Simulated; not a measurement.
# Li started in the widest void in zincblende ZnSe, 65 atoms, charge +1

How high is the barrier for this jump? The start is relaxed, a band joins it to the far end, and PBEsol and HSE06 are the levels used.

Program: an electronic-structure code, PAW, plane waves. These are calculated values, not measurements.

### Step 1. The starting cell

65 atoms (32 Zn, 32 Se, 1 Li); a = 11.267 Å, b = 11.267 Å, c = 11.267 Å, α = 90.00°, β = 90.00°, γ = 90.00°. All atoms were shaken off their sites by about 0.02 Å along each axis. Defect site 1: (0.500, 0.500, 0.750).

Plan of the steps: (2) PBEsol relaxation at the single k point (¼, ¼, ¼), on 1 × NVIDIA GB300 Max-Q with 8 threads of Arm Neoverse-V2; (3) HSE06 single point at the single k point (¼, ¼, ¼), on 1 × NVIDIA GB300 Max-Q with 8 threads of Arm Neoverse-V2; (4) PBEsol band at the single k point (¼, ¼, ¼), on 1 × NVIDIA GB300 Max-Q with 8 threads of Arm Neoverse-V2; (5) HSE06 single point at the single k point (¼, ¼, ¼), on 1 × NVIDIA GB300 Max-Q with 8 threads of Arm Neoverse-V2.

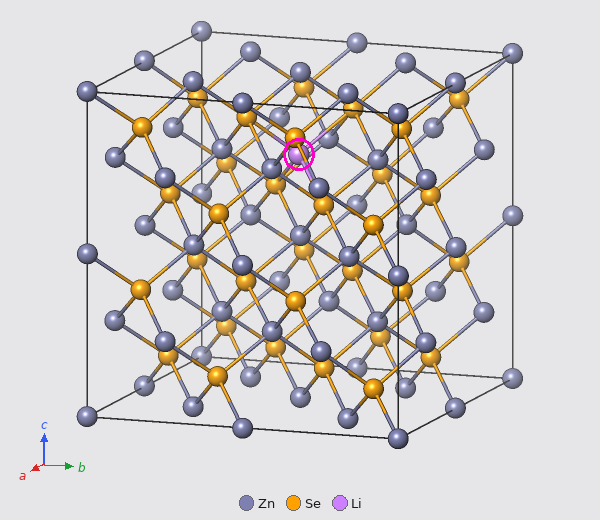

Start, viewed slightly off an axis; zinc blue, selenium orange, lithium purple. Rings mark the defect. Atoms on faces are repeated.

### Step 2. PBEsol relaxation in the fixed cell

in.yaml reads:

```yaml
crystal:
  lattice:
    - [11.266746, 0.000000, 0.000000]
    - [0.000000, 11.266746, 0.000000]
    - [0.000000, 0.000000, 11.266746]
  atoms:
    - { symbol: Zn, position: [0.999144, 0.999689, 0.000484] }
    - { symbol: Zn, position: [0.996850, 0.999618, 0.500584] }
    - { symbol: Zn, position: [0.001084, 0.500384, 0.999220] }
    - { symbol: Zn, position: [0.997705, 0.498642, 0.499340] }
    - { symbol: Zn, position: [0.499419, 0.999887, 0.002270] }
    - { symbol: Zn, position: [0.499094, 0.001949, 0.496283] }
    - { symbol: Zn, position: [0.496695, 0.500476, 0.000456] }
    - { symbol: Zn, position: [0.497492, 0.500672, 0.498420] }
    - { symbol: Zn, position: [0.250485, 0.249676, 0.000861] }
    - { symbol: Zn, position: [0.251254, 0.250711, 0.499243] }
    - { symbol: Zn, position: [0.251146, 0.748479, 0.000767] }
    - { symbol: Zn, position: [0.249944, 0.751622, 0.503210] }
    - { symbol: Zn, position: [0.749974, 0.248843, 0.001756] }
    - { symbol: Zn, position: [0.748460, 0.250580, 0.498896] }
    - { symbol: Zn, position: [0.750417, 0.746898, 0.999183] }
    - { symbol: Zn, position: [0.750381, 0.750363, 0.498082] }
    - { symbol: Zn, position: [0.249052, 0.999241, 0.250214] }
    - { symbol: Zn, position: [0.253416, 0.002247, 0.751242] }
    - { symbol: Zn, position: [0.249069, 0.501535, 0.250731] }
    - { symbol: Zn, position: [0.249396, 0.499511, 0.751012] }
    - { symbol: Zn, position: [0.752433, 0.997850, 0.249958] }
    - { symbol: Zn, position: [0.749539, 0.998307, 0.751488] }
    - { symbol: Zn, position: [0.750286, 0.503014, 0.250291] }
    - { symbol: Zn, position: [0.748738, 0.501097, 0.750403] }
    - { symbol: Zn, position: [0.000679, 0.250984, 0.248405] }
    - { symbol: Zn, position: [0.001369, 0.251304, 0.752264] }
    - { symbol: Zn, position: [0.998221, 0.751583, 0.251499] }
    - { symbol: Zn, position: [0.998727, 0.744788, 0.753975] }
    - { symbol: Zn, position: [0.500889, 0.249956, 0.248940] }
    - { symbol: Zn, position: [0.501287, 0.249895, 0.748828] }
    - { symbol: Zn, position: [0.497675, 0.748736, 0.250391] }
    - { symbol: Zn, position: [0.499203, 0.750778, 0.748890] }
    - { symbol: Se, position: [0.125379, 0.125826, 0.126325] }
    - { symbol: Se, position: [0.124144, 0.126098, 0.627961] }
    - { symbol: Se, position: [0.126742, 0.621773, 0.127479] }
    - { symbol: Se, position: [0.123485, 0.626846, 0.627243] }
    - { symbol: Se, position: [0.626370, 0.123429, 0.128098] }
    - { symbol: Se, position: [0.624399, 0.129441, 0.626709] }
    - { symbol: Se, position: [0.626128, 0.624348, 0.123982] }
    - { symbol: Se, position: [0.624710, 0.622929, 0.624528] }
    - { symbol: Se, position: [0.373108, 0.375314, 0.123599] }
    - { symbol: Se, position: [0.374061, 0.376183, 0.625228] }
    - { symbol: Se, position: [0.372834, 0.874559, 0.126798] }
    - { symbol: Se, position: [0.373441, 0.873817, 0.624055] }
    - { symbol: Se, position: [0.873894, 0.372971, 0.126352] }
    - { symbol: Se, position: [0.872542, 0.376515, 0.626462] }
    - { symbol: Se, position: [0.878875, 0.876296, 0.123272] }
    - { symbol: Se, position: [0.874294, 0.874139, 0.625999] }
    - { symbol: Se, position: [0.372655, 0.122918, 0.377024] }
    - { symbol: Se, position: [0.374993, 0.125057, 0.874035] }
    - { symbol: Se, position: [0.375921, 0.623475, 0.376513] }
    - { symbol: Se, position: [0.371323, 0.624485, 0.874755] }
    - { symbol: Se, position: [0.876924, 0.127330, 0.376816] }
    - { symbol: Se, position: [0.874393, 0.130651, 0.875896] }
    - { symbol: Se, position: [0.875358, 0.624786, 0.374725] }
    - { symbol: Se, position: [0.878721, 0.623863, 0.878091] }
    - { symbol: Se, position: [0.126303, 0.376189, 0.376680] }
    - { symbol: Se, position: [0.124859, 0.375248, 0.876742] }
    - { symbol: Se, position: [0.125147, 0.874165, 0.374487] }
    - { symbol: Se, position: [0.125035, 0.874206, 0.875336] }
    - { symbol: Se, position: [0.627295, 0.373696, 0.373844] }
    - { symbol: Se, position: [0.623505, 0.374407, 0.878263] }
    - { symbol: Se, position: [0.624447, 0.875696, 0.377279] }
    - { symbol: Se, position: [0.625890, 0.873533, 0.875948] }
    - { symbol: Li, position: [0.502275, 0.497242, 0.748906] }
  symmetry: { detect: false }
kpoints:
  mp_grid: { grid: [1, 1, 1], shift: [0.25, 0.25, 0.25] }
hamiltonian:
  xc: pbesol
total_charge: 1
scf:
  occupations: { method: fermi_dirac, width: 0.01 }
relax:
  f_tol: 0.03
  max_steps: 80
  escape_saddle: false
  adjacent_minimum: "off"
output:
  forces: true
  eigenvalues: true
  populations: true
  charged_corrections: { epsilon: 8.6 }
```

Run with:

```
dft run in.yaml --threads 8 --pin off --max-ram 118750MiB --runs-dir r --events-out ev --progress --plain --backend cuda --devices 0,
```

From the report of the run (the log itself wasn't saved):

```csv
item,value
plane waves,28017
k points,1
bands,539
electrons,898
SCF iterations of the last step,4
free energy (eV),-278818.2286
E at zero smearing (eV),-278818.2286
Fermi energy (eV),7.990
largest force (eV/Å),0.042 on atom 42
monopole term (eV),0.211
```

Run time: 6.5 s. Hardware: 1 × NVIDIA GB300 Max-Q with 8 threads of Arm Neoverse-V2, shared host; peak host memory 2.3 GiB.

Recorded steps of the relaxation:

```csv
accepted step,energy change (eV),largest force component (eV/Å),SCF cycles
1,0.000,0.652,6
2,-0.365,0.221,6
3,-0.424,0.030,7
4,-0.424,0.030,4
```

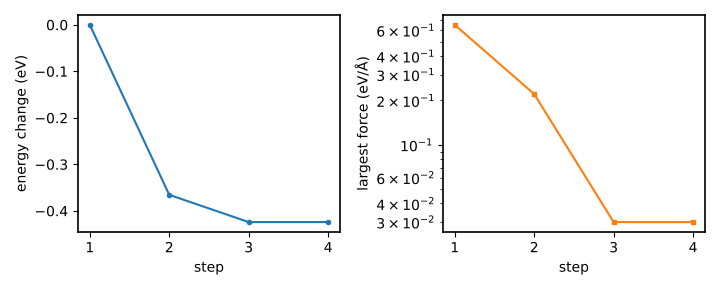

Energy and largest force component along the relaxation.

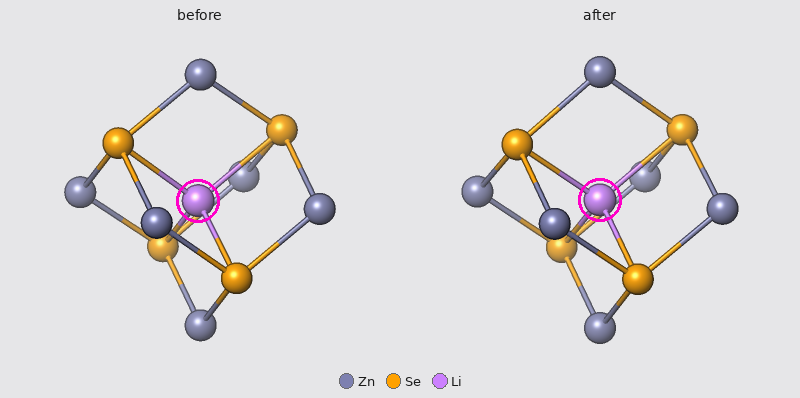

The atoms within about 4 Å of the defect, before and after. The placed atom is ringed.

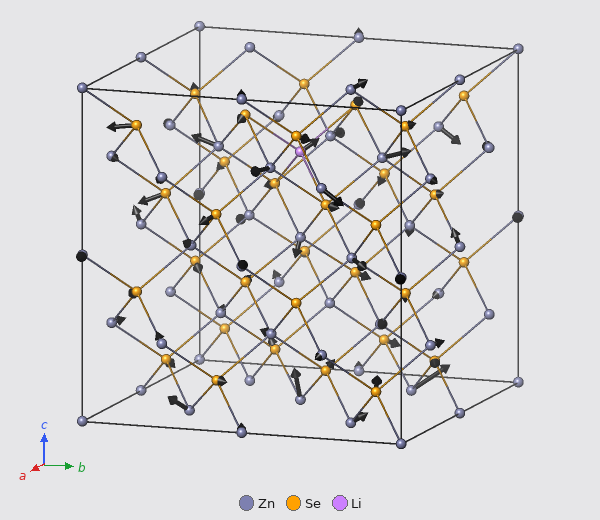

The relaxed cell; black arrows show the larger shifts of the atoms, drawn 15 times longer.

The shell about the placed atom Li65 (Å):

```csv
atom,before (Å),after (Å),own shift (Å)
Se52,2.499,2.459,0.036
Se62,2.430,2.462,0.036
Se40,2.423,2.465,0.038
Se42,2.427,2.476,0.035
Zn7,2.835,2.884,0.083
Zn24,2.777,2.889,0.087
Zn30,2.787,2.891,0.073
Zn20,2.849,2.891,0.068
```

Top filled level 6.788 eV, lowest empty level 9.184 eV: 2.40 eV apart at the single k point (¼, ¼, ¼).

### Step 3. Single point with HSE06

in.yaml reads:

```yaml
crystal:
  lattice:
    - [11.266746, 0.000000, 0.000000]
    - [0.000000, 11.266746, 0.000000]
    - [0.000000, 0.000000, 11.266746]
  atoms:
    - { symbol: Zn, position: [0.000108, 0.999843, 0.001313] }
    - { symbol: Zn, position: [0.000046, 0.000169, 0.500239] }
    - { symbol: Zn, position: [0.999903, 0.499661, 0.000841] }
    - { symbol: Zn, position: [0.999668, 0.499801, 0.500323] }
    - { symbol: Zn, position: [0.500002, 0.000193, 0.000956] }
    - { symbol: Zn, position: [0.499733, 0.000391, 0.500031] }
    - { symbol: Zn, position: [0.499584, 0.500054, 0.007214] }
    - { symbol: Zn, position: [0.499538, 0.500071, 0.494296] }
    - { symbol: Zn, position: [0.249604, 0.249456, 0.001054] }
    - { symbol: Zn, position: [0.245744, 0.246139, 0.496660] }
    - { symbol: Zn, position: [0.245601, 0.754466, 0.005192] }
    - { symbol: Zn, position: [0.249040, 0.750835, 0.500444] }
    - { symbol: Zn, position: [0.754507, 0.245692, 0.004990] }
    - { symbol: Zn, position: [0.750562, 0.249349, 0.499876] }
    - { symbol: Zn, position: [0.750646, 0.750446, 0.001309] }
    - { symbol: Zn, position: [0.754227, 0.754612, 0.496609] }
    - { symbol: Zn, position: [0.248862, 0.000211, 0.250640] }
    - { symbol: Zn, position: [0.249905, 0.000055, 0.750776] }
    - { symbol: Zn, position: [0.249377, 0.500203, 0.250869] }
    - { symbol: Zn, position: [0.243356, 0.500004, 0.750737] }
    - { symbol: Zn, position: [0.750741, 0.000151, 0.250608] }
    - { symbol: Zn, position: [0.750357, 0.999962, 0.750595] }
    - { symbol: Zn, position: [0.749859, 0.500243, 0.250782] }
    - { symbol: Zn, position: [0.756356, 0.499666, 0.750553] }
    - { symbol: Zn, position: [0.000150, 0.249422, 0.250607] }
    - { symbol: Zn, position: [0.000152, 0.249588, 0.750509] }
    - { symbol: Zn, position: [0.000035, 0.750590, 0.250674] }
    - { symbol: Zn, position: [0.000228, 0.749866, 0.750844] }
    - { symbol: Zn, position: [0.499994, 0.250149, 0.250494] }
    - { symbol: Zn, position: [0.500588, 0.243634, 0.750360] }
    - { symbol: Zn, position: [0.499862, 0.750424, 0.250832] }
    - { symbol: Zn, position: [0.499867, 0.756995, 0.750677] }
    - { symbol: Se, position: [0.124614, 0.124814, 0.125357] }
    - { symbol: Se, position: [0.124538, 0.124265, 0.625949] }
    - { symbol: Se, position: [0.124225, 0.624221, 0.125746] }
    - { symbol: Se, position: [0.123749, 0.625399, 0.624434] }
    - { symbol: Se, position: [0.624315, 0.124444, 0.125885] }
    - { symbol: Se, position: [0.625685, 0.123802, 0.624323] }
    - { symbol: Se, position: [0.625442, 0.625868, 0.126168] }
    - { symbol: Se, position: [0.625814, 0.626055, 0.624005] }
    - { symbol: Se, position: [0.373644, 0.374067, 0.126285] }
    - { symbol: Se, position: [0.373314, 0.373347, 0.624148] }
    - { symbol: Se, position: [0.375278, 0.875413, 0.125996] }
    - { symbol: Se, position: [0.373938, 0.875743, 0.624435] }
    - { symbol: Se, position: [0.875023, 0.375424, 0.126145] }
    - { symbol: Se, position: [0.875438, 0.373738, 0.624512] }
    - { symbol: Se, position: [0.874932, 0.874936, 0.125636] }
    - { symbol: Se, position: [0.875376, 0.875107, 0.626231] }
    - { symbol: Se, position: [0.374984, 0.124629, 0.374748] }
    - { symbol: Se, position: [0.374213, 0.124125, 0.876080] }
    - { symbol: Se, position: [0.373680, 0.625841, 0.374711] }
    - { symbol: Se, position: [0.373243, 0.626220, 0.876561] }
    - { symbol: Se, position: [0.875084, 0.124682, 0.375316] }
    - { symbol: Se, position: [0.875222, 0.124348, 0.874953] }
    - { symbol: Se, position: [0.874901, 0.624521, 0.375049] }
    - { symbol: Se, position: [0.875502, 0.625525, 0.876413] }
    - { symbol: Se, position: [0.124222, 0.375328, 0.375074] }
    - { symbol: Se, position: [0.123904, 0.373778, 0.876245] }
    - { symbol: Se, position: [0.124470, 0.874965, 0.375354] }
    - { symbol: Se, position: [0.124431, 0.875108, 0.874980] }
    - { symbol: Se, position: [0.625409, 0.374039, 0.374843] }
    - { symbol: Se, position: [0.626102, 0.373400, 0.876740] }
    - { symbol: Se, position: [0.624314, 0.875388, 0.375054] }
    - { symbol: Se, position: [0.625810, 0.875638, 0.876515] }
    - { symbol: Li, position: [0.499959, 0.500228, 0.751223] }
  symmetry: { detect: false }
kpoints:
  mp_grid: { grid: [1, 1, 1], shift: [0.25, 0.25, 0.25] }
hamiltonian:
  xc: hse06
total_charge: 1
scf:
  occupations: { method: fermi_dirac, width: 0.01 }
output:
  forces: true
  eigenvalues: true
  populations: true
  charged_corrections: { epsilon: 8.6 }
  eigenstates: { kpoints: [[0.25, 0.25, 0.25]], e_range: [-6.0, 6.0], localisation: true }
```

Run with:

```
dft run in.yaml --threads 8 --pin off --max-ram 118750MiB --runs-dir r --events-out ev --progress --plain --backend cuda --devices 0,
```

The log of this run was not kept. Its report gave:

```csv
item,value
plane waves,28017
k points,1
bands,539
electrons,898
SCF iterations,20
outer exchange loops,2
free energy (eV),-281530.8741
E at zero smearing (eV),-281530.8741
Fermi energy (eV),8.064
largest force (eV/Å),0.106 on atom 40
monopole term (eV),0.211
```

Run time: 63 s. Hardware: 1 × NVIDIA GB300 Max-Q with 8 threads of Arm Neoverse-V2, shared host; peak host memory 5.6 GiB.

At the single k point (¼, ¼, ¼) the filled levels end at 6.257 eV and the empty ones begin at 9.864 eV, a spacing of 3.61 eV.

Frontier states and how far they spread:

```csv
level (eV),spin,filling,atoms sharing it,main element,its share,largest atom
-0.41,both,2.00,41.4,Se,0.77,–
-0.41,both,2.00,41.3,Se,0.77,–
-0.38,both,2.00,42.5,Se,0.77,–
0.00,both,2.00,47.8,Se,0.78,–
0.00,both,2.00,47.7,Se,0.78,–
3.61,both,0.00,63.5,Zn,0.54,–
3.97,both,0.00,62.0,Zn,0.57,–
```

The largest force by HSE06 is 0.11 eV/Å, on Se40: the geometry is not this level's minimum.

### Step 4. The band

Edit in.yaml of step 3 so:

```diff
@@ -75,3 +75,3 @@
 hamiltonian:
-  xc: hse06
+  xc: pbesol
 total_charge: 1
@@ -79,7 +79,72 @@
   occupations: { method: fermi_dirac, width: 0.01 }
-output:
-  forces: true
-  eigenvalues: true
-  populations: true
-  charged_corrections: { epsilon: 8.6 }
-  eigenstates: { kpoints: [[0.25, 0.25, 0.25]], e_range: [-6.0, 6.0], localisation: true }
+neb:
+  images: 5
+  f_tol: 0.06
+  max_iterations: 90
+  relax_end_points: true
+  final_atoms:
+    - { symbol: Zn, position: [0.000108, 0.999843, 0.001313] }
+    - { symbol: Zn, position: [0.000046, 0.000169, 0.500239] }
+    - { symbol: Zn, position: [0.999903, 0.499661, 0.000841] }
+    - { symbol: Zn, position: [0.999668, 0.499801, 0.500323] }
+    - { symbol: Zn, position: [0.500002, 0.000193, 0.000956] }
+    - { symbol: Zn, position: [0.499733, 0.000391, 0.500031] }
+    - { symbol: Zn, position: [0.499584, 0.500054, 0.007214] }
+    - { symbol: Zn, position: [0.499538, 0.500071, 0.494296] }
+    - { symbol: Zn, position: [0.249604, 0.249456, 0.001054] }
+    - { symbol: Zn, position: [0.245744, 0.246139, 0.496660] }
+    - { symbol: Zn, position: [0.245601, 0.754466, 0.005192] }
+    - { symbol: Zn, position: [0.249040, 0.750835, 0.500444] }
+    - { symbol: Zn, position: [0.754507, 0.245692, 0.004990] }
+    - { symbol: Zn, position: [0.750562, 0.249349, 0.499876] }
+    - { symbol: Zn, position: [0.750646, 0.750446, 0.001309] }
+    - { symbol: Zn, position: [0.754227, 0.754612, 0.496609] }
+    - { symbol: Zn, position: [0.248862, 0.000211, 0.250640] }
+    - { symbol: Zn, position: [0.249905, 0.000055, 0.750776] }
+    - { symbol: Zn, position: [0.249377, 0.500203, 0.250869] }
+    - { symbol: Zn, position: [0.243356, 0.500004, 0.750737] }
+    - { symbol: Zn, position: [0.750741, 0.000151, 0.250608] }
+    - { symbol: Zn, position: [0.750357, 0.999962, 0.750595] }
+    - { symbol: Zn, position: [0.749859, 0.500243, 0.250782] }
+    - { symbol: Zn, position: [0.756356, 0.499666, 0.750553] }
+    - { symbol: Zn, position: [0.000150, 0.249422, 0.250607] }
+    - { symbol: Zn, position: [0.000152, 0.249588, 0.750509] }
+    - { symbol: Zn, position: [0.000035, 0.750590, 0.250674] }
+    - { symbol: Zn, position: [0.000228, 0.749866, 0.750844] }
+    - { symbol: Zn, position: [0.499994, 0.250149, 0.250494] }
+    - { symbol: Zn, position: [0.500588, 0.243634, 0.750360] }
+    - { symbol: Zn, position: [0.499862, 0.750424, 0.250832] }
+    - { symbol: Zn, position: [0.499867, 0.756995, 0.750677] }
+    - { symbol: Se, position: [0.124614, 0.124814, 0.125357] }
+    - { symbol: Se, position: [0.124538, 0.124265, 0.625949] }
+    - { symbol: Se, position: [0.124225, 0.624221, 0.125746] }
+    - { symbol: Se, position: [0.123749, 0.625399, 0.624434] }
+    - { symbol: Se, position: [0.624315, 0.124444, 0.125885] }
+    - { symbol: Se, position: [0.625685, 0.123802, 0.624323] }
+    - { symbol: Se, position: [0.625442, 0.625868, 0.126168] }
+    - { symbol: Se, position: [0.625814, 0.626055, 0.624005] }
+    - { symbol: Se, position: [0.373644, 0.374067, 0.126285] }
+    - { symbol: Se, position: [0.373314, 0.373347, 0.624148] }
+    - { symbol: Se, position: [0.375278, 0.875413, 0.125996] }
+    - { symbol: Se, position: [0.373938, 0.875743, 0.624435] }
+    - { symbol: Se, position: [0.875023, 0.375424, 0.126145] }
+    - { symbol: Se, position: [0.875438, 0.373738, 0.624512] }
+    - { symbol: Se, position: [0.874932, 0.874936, 0.125636] }
+    - { symbol: Se, position: [0.875376, 0.875107, 0.626231] }
+    - { symbol: Se, position: [0.374984, 0.124629, 0.374748] }
+    - { symbol: Se, position: [0.374213, 0.124125, 0.876080] }
+    - { symbol: Se, position: [0.373680, 0.625841, 0.374711] }
+    - { symbol: Se, position: [0.373243, 0.626220, 0.876561] }
+    - { symbol: Se, position: [0.875084, 0.124682, 0.375316] }
+    - { symbol: Se, position: [0.875222, 0.124348, 0.874953] }
+    - { symbol: Se, position: [0.874901, 0.624521, 0.375049] }
+    - { symbol: Se, position: [0.875502, 0.625525, 0.876413] }
+    - { symbol: Se, position: [0.124222, 0.375328, 0.375074] }
+    - { symbol: Se, position: [0.123904, 0.373778, 0.876245] }
+    - { symbol: Se, position: [0.124470, 0.874965, 0.375354] }
+    - { symbol: Se, position: [0.124431, 0.875108, 0.874980] }
+    - { symbol: Se, position: [0.625409, 0.374039, 0.374843] }
+    - { symbol: Se, position: [0.626102, 0.373400, 0.876740] }
+    - { symbol: Se, position: [0.624314, 0.875388, 0.375054] }
+    - { symbol: Se, position: [0.625810, 0.875638, 0.876515] }
+    - { symbol: Li, position: [0.624959, 0.375228, 0.626223] }
```

Run with:

```
dft run in.yaml --threads 8 --pin off --max-ram 118750MiB --runs-dir r --events-out ev --progress --plain --backend cuda --devices 0,
```

From the report of the run (the log itself wasn't saved):

```csv
item,value
plane waves,28017
k points,1
bands,539
electrons,898
SCF iterations of the last step,6
free energy (eV),-278817.7752
E at zero smearing (eV),-278817.7752
Fermi energy (eV),7.983
largest force (eV/Å),0.015 on atom 33
```

Wall time 50 s (1 × NVIDIA GB300 Max-Q with 8 threads of Arm Neoverse-V2, shared host); peak host memory 3.4 GiB.

Images of the final band:

```csv
image,path (Å),energy (eV),Li65: x,y,z (Å)
0,0.00,0.000,5.639,5.641,8.465
1,0.43,0.120,5.846,5.427,8.251
2,0.86,0.352,6.087,5.185,8.008
3,1.29,0.454,6.332,4.939,7.762
4,1.73,0.362,6.577,4.693,7.517
5,2.16,0.182,6.822,4.447,7.271
6,2.60,0.098,7.039,4.223,7.047
```

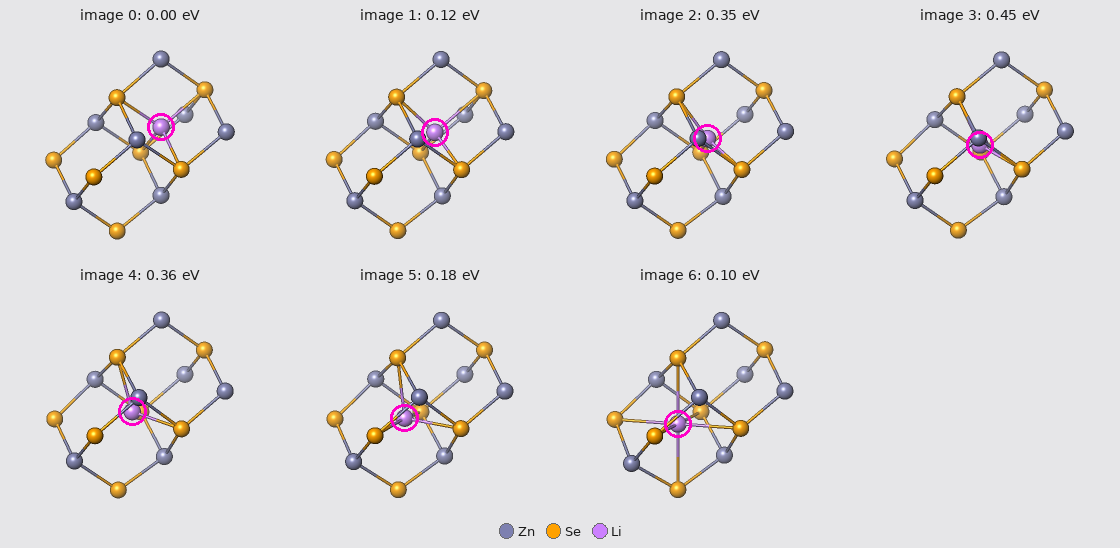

The atoms about the path in each image; Li65 is ringed.

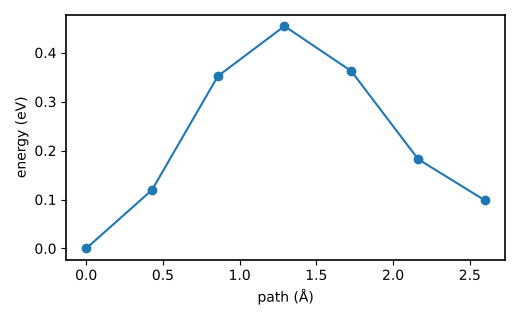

Energy along the path.

At the highest image the nearest atoms to Li65 are Se62 at 2.38 Å, Se40 at 2.38 Å, Se42 at 2.39 Å, Zn8 at 2.53 Å, Zn30 at 2.53 Å.

The barrier read from these images is 0.45 eV, at the single k point (¼, ¼, ¼) in a cell of 65 atoms.

[end of part 1 of 2]
